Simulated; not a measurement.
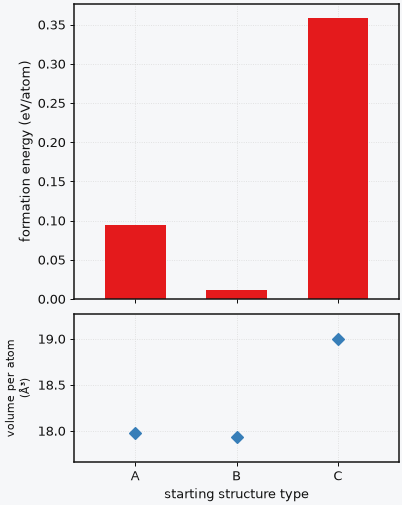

Plotted: formation energy of each starting structure type, with the volume per atom below, for Ta₃Au. The labels are replaced by letters. In alphabetical order the cases are: BiF3 (D0_3); Cu3Au (L1_2); Na3As type.

How it was computed, with an electronic-structure code: a formula put on the sites of a structure type, uncorrected energy per atom over the elements' standard states (H N O F Cl as gases), plane-wave PAW DFT, cell and atoms relaxed at 0 K and 0 GPa, spin start parallel or as listed, metals to 4 meV/atom. Level: PBE, no spin polarisation.

```json
{"setting": "wave cutoff", "value": "420 eV"}
```

The names give the starting types; a cell can relax into another structure.

> Which letter stands for which starting structure type?

A: BiF3 (D0_3) (0.094 eV/atom); B: Cu3Au (L1_2) (0.011 eV/atom); C: Na3As type (0.359 eV/atom).

Timing: 3 timed runs behind this (PBE cell relaxation; inputs of 4 to 8 atoms) took 42 s to 4.6 min of wall time each, on one thread of Arm Neoverse V1. The hosts were shared, so the times are rough. The program was a development build.
